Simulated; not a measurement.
**Single-point calculation, with input and output: In**

- system: In (I-42d, 4 atoms in the cell)
- method: DFT PBE, scalar-relativistic, plane waves, PAW, no spin polarisation

The structure was made by a generator, so it may or may not be a known phase. Figures and captions count atoms from 1; the log counts them from 0 in places.

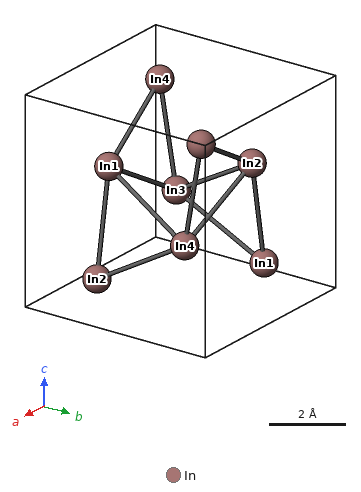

**Figure 1.** The structure as given in the input (ball-and-stick view of the cell 2 times as large as that of the calculation, set on its symmetry axes, seen at an oblique angle; atoms are numbered from 1 in the order of the input). Near neighbours in the crystal (not all of them lie inside the picture): In has 6 In at 3.08 to 3.09 Å.

Key numbers

- outcome: converged
- space group (tolerance 0.01 Å): I-42d (122)
- electrons treated: 52
- free energy: −22390.9799 eV
- Fermi energy: 10.162 eV
- gap on the k-point mesh: none (metallic)
- pressure: 4.20 GPa
- largest force (length of the vector): 0.353 eV/Å
- hardware: 1 thread of Arm Neoverse V1, 24 GiB of memory available, shared host
- wall time: 4.1 s
- peak memory: 0.3 GiB

Input file
```yaml
crystal:
  lattice:
    - [-2.93605697, 2.93605697, 3.04300763]
    - [2.93605697, -2.93605697, 3.04300763]
    - [2.93605697, 2.93605697, -3.04300763]
  atoms:
    - { symbol: In, position: [0.875, 0.32926702, 0.95426702] }
    - { symbol: In, position: [0.375, 0.92073298, 0.04573298] }
    - { symbol: In, position: [0.67073298, 0.625, 0.54573298] }
    - { symbol: In, position: [0.07926702, 0.125, 0.45426702] }
basis:
  ecutwfc: 420
kpoints:
  mp_grid: { grid: [4, 4, 4] }
hamiltonian:
  xc: pbe
scf:
  occupations: { method: gaussian, width: 0.1 }
  lower_state_search: "off"
output:
  forces: true
  stress: true
  eigenvalues: true
```

Command:
```bash
dft run input.yaml --threads 1 --pin off --max-ram 2560MiB --backend cpu --events-out ev --progress --plain --runs-dir out
```

What the program printed
```
Engine: dft, aarch64-unknown-linux-gnu
Pseudopotentials: kind: paw
Pseudopotential: In, paw, valence charge 13, recommended cutoff 420 eV (normal), In.paw
Functional definition: PBE
  parameter kappa = 0.804
  parameter beta = 0.06672455060314922
  exchange = pbe_x(kappa = kappa, mu = beta*pi^2/3)
  correlation = pbe_c(beta = beta)
Crystal: 4 atoms, lattice volume = 104.928 Å³
Basis set: ecut = 420 eV, 2059 PW (Γ), exchange–correlation on 72×72×72 points (8 copies of the dense FFT grid, shifted against one another)
Bands: 32, of which v1, the nominal top of the filled ones, is band 26 counted from 1 (25 counted from 0)
Symmetry: 8 space group operations
Space group: I-42d (ITA 122), of the structure as read, at distance tolerance 4.7e-5 Å
k-points: 13 of 64 (time reversal used)
Non-local potential: In, projectors of the file, l = 0: 2, l = 1: 2, l = 2: 2, l = 3: 2
PAW form: soft (Blöchl's): semilocal exchange-correlation on the pseudo side does not see the compensation charge
PAW one-centre angular grid: In, 590 points (default); XC on 64 Gauss nodes
Initial density: superposition of atomic densities (neutral atoms: chi_scale 0, normalization atom), corrected by the library's trained network
Initial wavefunctions: pseudopotential atomic-orbital guess
Functional: x = pbe(κ = 0.804, μ = 0.2195149727645171), c = pbe(β = 0.06672455060314922)
SCF iter   1: F=—  HF=-22390.984464 eV  |F-HF|=—  |Δ(HF+E_count)|=         —  Δρ=1.40e-3  dr2=1.65e-3  ethr=1.77e-3  ⟨swp⟩=6.5  Hψ=1720  notcnv=0
preconditioner: auto → Resta (q_TF=auto, 2.427 Å⁻¹)  ε∞=4.0  [insulator: Δε(μ)=0.117 eV  Ē_g=15.125 eV  σ=0.100 eV  W_gap=0.50  n_scr=18 (ndim 8)  ℏωp=26.1 eV  f_vac=0.000  D(μ)=2.76/eV (n_scr^D=18)  ε∞_Penn≈4.0]
SCF iter   2: F=—  HF=-22390.979814 eV  |F-HF|=—  |Δ(HF+E_count)|=   4.65e-3  Δρ=7.43e-4  dr2=6.95e-4  ethr=3.18e-6  ⟨swp⟩=2.0  Hψ=844  notcnv=0
SCF iter   3: F=—  HF=-22390.979898 eV  |F-HF|=—  |Δ(HF+E_count)|=   8.45e-5  Δρ=4.60e-4  dr2=1.44e-4  ethr=1.34e-6  ⟨swp⟩=2.1  Hψ=733  notcnv=0
SCF iter   4: F=—  HF=-22390.979905 eV  |F-HF|=—  |Δ(HF+E_count)|=   6.91e-6  Δρ=2.03e-4  dr2=2.89e-5  ethr=2.77e-7  ⟨swp⟩=1.0  Hψ=398  notcnv=0
SCF iter   5: F=—  HF=-22390.979897 eV  |F-HF|=—  |Δ(HF+E_count)|=   7.78e-6  Δρ=1.38e-5  dr2=2.50e-7  ethr=5.57e-8  ⟨swp⟩=2.0  Hψ=715  notcnv=0
SCF iter   6: F=-22390.979897 eV  HF=-22390.979897 eV  |F-HF|=8.31e-8  |Δ(HF+E_count)|=   1.80e-7  Δρ=1.18e-5  dr2=9.43e-8  ethr=1.92e-10  ⟨swp⟩=8.2  Hψ=1692  notcnv=0
SCF 1 converged in 6 iterations: F = -22390.979897 eV  dr2 = 9.43e-8
  greatest PAW one-centre occupation: 0.981 electrons in one spin orbital (limit 2), on the In atom at site 2 (counted from 0), in its partial waves of l = 2
```

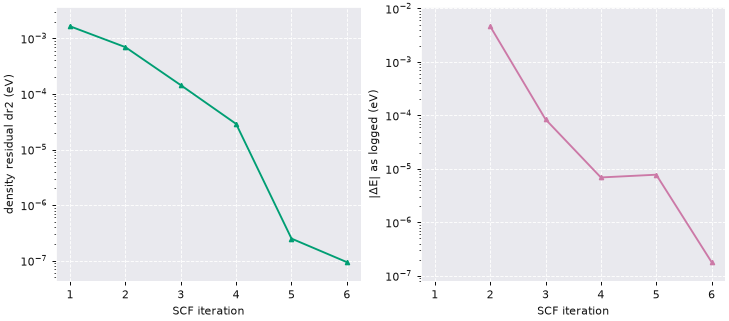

**Figure 2.** Convergence of the self-consistent field: density residual dr2 and size of the energy change against the SCF iteration. The residual falls at every step.

```
SCF converged after 6 iterations
Free energy (F): -22390.979897 eV
Harris-Foulkes:  -22390.979897 eV  (|F-HF|=8.31e-8)
Internal energy: -22390.966025 eV  (E = F + TS)
E sigma→0 (E₀):  -22390.972961 eV
Entropy (-TS):   -0.013872 eV (-3.468 meV/atom)
Fermi energy:    10.162255 eV
--- Per-component energies (eV) ---
  E_band       = -100.362803
  E_kinetic    = 967.902195
  E_local      = -4421.574244  (includes V_loc(G=0)·N_el)
  E_nonlocal   = 1464.379618
  E_hartree    = 1743.389264
  E_xc         = -864.845775
  E_vxc        = -401.164842  (∫ρ·V_xc dr)
  E_paw        = -16609.092061  (= ΣΔE_a)
  E_vpaw       = -1196.706057  (= ΣTr[D̂ρ^β])
  E_aug_tail   = 0.000101  (compensation charges beyond the density's cutoff)
  E_ewald      = -4671.125123
  E_smearing   = -0.013872  (= −TS)
  E_closure    = 0.000000  (closes the sum)
  Σ components = -22390.979897   (vs F -22390.979897, Δ=0.00e0)
--- Forces (eV/Å), atoms counted from 1 ---
  atom   1  In     0.35328980     0.00000000    -0.00000000
  atom   2  In    -0.35328980     0.00000000     0.00000000
  atom   3  In     0.00000000    -0.35328980    -0.00000000
  atom   4  In     0.00000000     0.35328980     0.00000000
  max |Σ_I F_I| component: 1.02e-16 eV/Å
--- Stress (GPa, compression-positive) ---
        4.581568       0.000000       0.000000
        0.000000       4.581568       0.000000
       -0.000000       0.000000       3.443648
  P = ⅓ Tr σ = 4.2023 GPa (42.023 kbar)
--- Band table (eV; the first three rows and the last of 13) ---
  k-point 0: bands = ["-4.8101", "-4.6925", "-4.6291", "-4.6039", "-4.5159", "-4.4950", "-4.4807", "-4.4807", "-4.4705", "-4.4489", "-4.3715", "-4.3715", "-4.3058", "-4.3058", "-4.2172", "-4.1765", "-4.1765", "-4.0965", "-4.0965", "-4.0926", "0.5476", "8.3498", "8.3498", "9.0289", "9.1798", "9.1798", "10.2936", "10.2936", "10.5748", "11.1006", "11.1638", "11.3711"]
  k-point 1: bands = ["-4.7757", "-4.6807", "-4.6677", "-4.6298", "-4.6122", "-4.5601", "-4.5309", "-4.5071", "-4.3890", "-4.3746", "-4.3364", "-4.2899", "-4.2778", "-4.2578", "-4.2441", "-4.1849", "-4.1777", "-4.1432", "-4.0911", "-4.0884", "1.1243", "5.6545", "7.8768", "7.9914", "8.1523", "8.2126", "10.5161", "11.5762", "12.8072", "13.0544", "13.2447", "13.4076"]
  k-point 2: bands = ["-4.7362", "-4.7362", "-4.6594", "-4.6594", "-4.6407", "-4.6407", "-4.4353", "-4.4353", "-4.3878", "-4.3878", "-4.3149", "-4.3149", "-4.2997", "-4.2997", "-4.2291", "-4.2291", "-4.1194", "-4.1194", "-4.0774", "-4.0774", "2.8599", "2.8599", "7.4769", "7.4769", "7.6230", "7.6230", "12.3548", "12.3548", "13.2854", "13.2854", "15.5436", "15.5436"]
  k-point 12: bands = ["-4.6847", "-4.6847", "-4.5889", "-4.5889", "-4.5773", "-4.5773", "-4.5017", "-4.5017", "-4.3800", "-4.3800", "-4.3199", "-4.3199", "-4.3166", "-4.3166", "-4.2802", "-4.2802", "-4.1961", "-4.1961", "-4.0767", "-4.0767", "4.7237", "4.7237", "4.7559", "4.7559", "6.8270", "6.8270", "13.1502", "13.1502", "14.3885", "14.3885", "14.5638", "14.5638"]
```

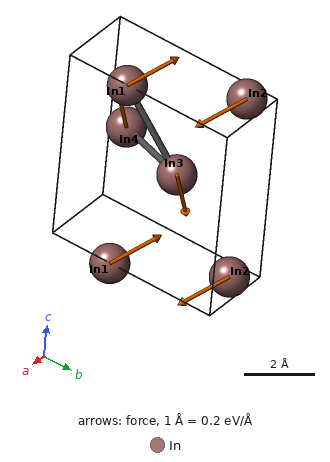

**Figure 3.** Forces on the atoms as orange arrows (ball-and-stick view of the cell of the calculation, seen slightly off an axis; atoms are numbered from 1 in the order of the input). The largest act on all 4 In atoms (0.35 eV/Å). The geometry is not a stationary point of this energy.

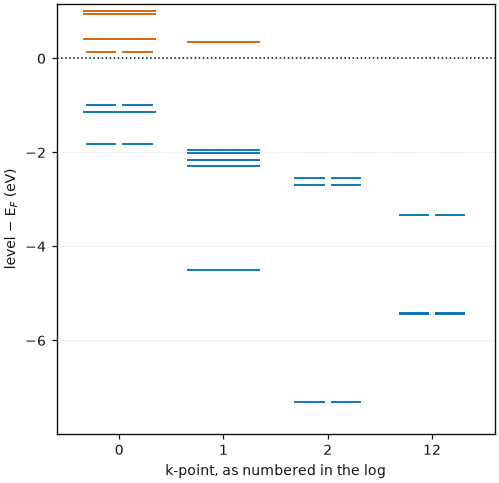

**Figure 4.** Kohn–Sham levels near the Fermi level (dotted) at the few k-points that the log prints; levels within 0.02 eV of each other stand side by side. The system is metallic on the full mesh.
